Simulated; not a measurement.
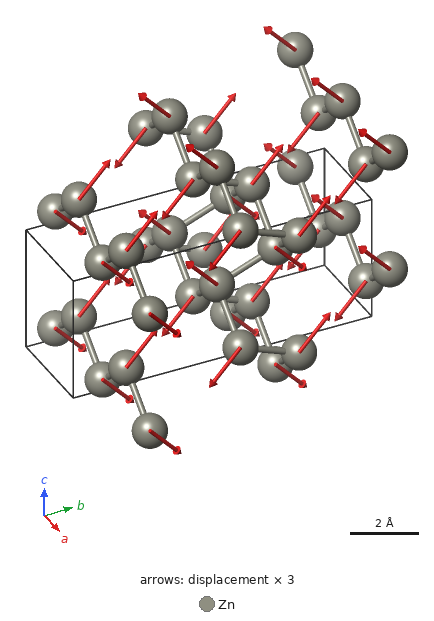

A relaxation of a crystal of Zn (built on the black phosphorus_64 type) (coarse preliminary run). The starting structure is drawn; red arrows show the displacements (the part carried along by the change of the cell is left out), 3 times their true length.

Style: ball-and-stick. Shown: the conventional cell (2 times the calculation's cell), repeated 2 × 1 × 2 with one cell outlined, from a free direction. Lengths and directions refer to the drawn axes.

Case: black phosphorus type (Cmce, No. 64).

Method: DFT PBEsol, scalar-relativistic, plane waves, PAW.

Input
```yaml
crystal:
  lattice:
    - [1.5576340731, -4.9411352773, 0.0]
    - [1.5576340731, 4.9411352773, 0.0]
    - [0.0, 0.0, 4.1223185742]
  atoms:
    - { symbol: Zn, position: [0.098, 0.902, 0.91] }
    - { symbol: Zn, position: [0.598, 0.402, 0.59] }
    - { symbol: Zn, position: [0.902, 0.098, 0.09] }
    - { symbol: Zn, position: [0.402, 0.598, 0.41] }
basis:
  ecutwfc: 420
kpoints:
  mp_grid: { grid: [6, 6, 4] }
hamiltonian:
  xc: pbesol
scf:
  occupations: { method: gaussian, width: 0.1 }
  lower_state_search: "off"
output:
  forces: true
  stress: true
  eigenvalues: true
relax:
  adjacent_minimum: "off"
  f_tol: 0.04
  max_steps: 70
  cell: { stress_tol: 0.4 }
```

**What did the optimiser do to the structure, and how much energy did it gain?**

Over 7 accepted moves (10 points after the start) the energy falls by 5.334 eV per cell of the calculation. Largest force component: 4.3 eV/Å at the start, 0.01 eV/Å at the end. The pressure goes from 39.02 to −0.01 GPa. The line search rejected the trial steps at points 7, 8 of the run, counted from 0. The SCF was repeated once at an unchanged geometry on a basis and grid sized afresh for the cell, which shifted the energy by 1.4 meV per cell of the calculation at most. The largest moves relative to the cell, 0.51 Å, are those of Zn1, Zn2, Zn3 and Zn4. Zn2 goes along [0 −1 −3]. The volume changes by −4.2 %, with a 3.115 → 2.906 Å (−6.7 %), b 9.882 → 10.062 Å (+1.8 %), c 4.122 → 4.157 Å (+0.8 %). Among the contacts that change: Zn1–Zn3 3.464 → 2.770 Å, Zn1–Zn2 3.207 → 2.534 Å, Zn1–Zn3 (another image) 2.074 → 2.672 Å, Zn1–Zn2 (another image) 2.041 → 2.537 Å. New near contacts form: Zn1–Zn2 (3.21 → 2.53 Å), Zn1–Zn3 (3.46 → 2.77 Å), Zn2–Zn4 (3.46 → 2.77 Å), Zn3–Zn4 (3.21 → 2.53 Å). Bond angles that change, for instance: Zn2–Zn1–Zn2 99.5° → 69.9°, Zn2–Zn1–Zn3 103.4° → 90.0°. The space group (tolerance 0.01 Å) goes from Cmce (No. 64) to Fmmm (No. 69).

Limits of the set-up: the k-point mesh may be coarse for a cell with partly filled bands.

The PBEsol cell relaxation behind this (4 atoms in its input) took 36 s of wall time on one thread (processor not recorded). The program was a development build.
